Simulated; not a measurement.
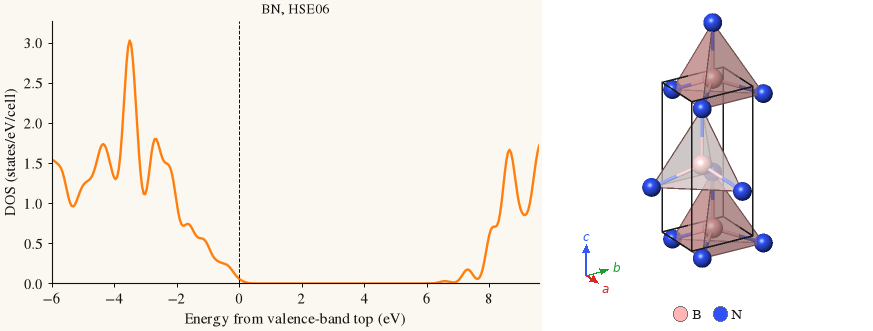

Density of states, beside the structure. Energies are counted from the top of the valence band. The curve is built from the levels of the k mesh with Gaussians 0.4 eV wide, which also blur the band edges.

Calculation on BN, space group P6_3mc (No. 186), 4 atoms in the cell, wurtzite type, hydrostatic strain +1.0%.

Method: DFT, HSE06, plane waves, PAW, no spin polarisation, 9×9×4 k mesh.

**Metal or insulator, going by the density of states?**

There is a gap; over the k points computed it is 6.58 eV (indirect; the smallest direct gap is 9.80 eV).

**Where is the tallest peak of the filled states in the window?**

Within the window shown, the tallest peak of the filled states lies 3.5 eV under the valence-band top, at about 3 states per eV and cell.

The cell is at −15 GPa in this functional.

Time and hardware: the HSE06 single point behind this (4 atoms in its input) took 56 s (wall time) on one NVIDIA H100 GPU, with 2 threads of AMD EPYC 7R13 (Zen 3). The host was shared with other jobs. The program was a development build.
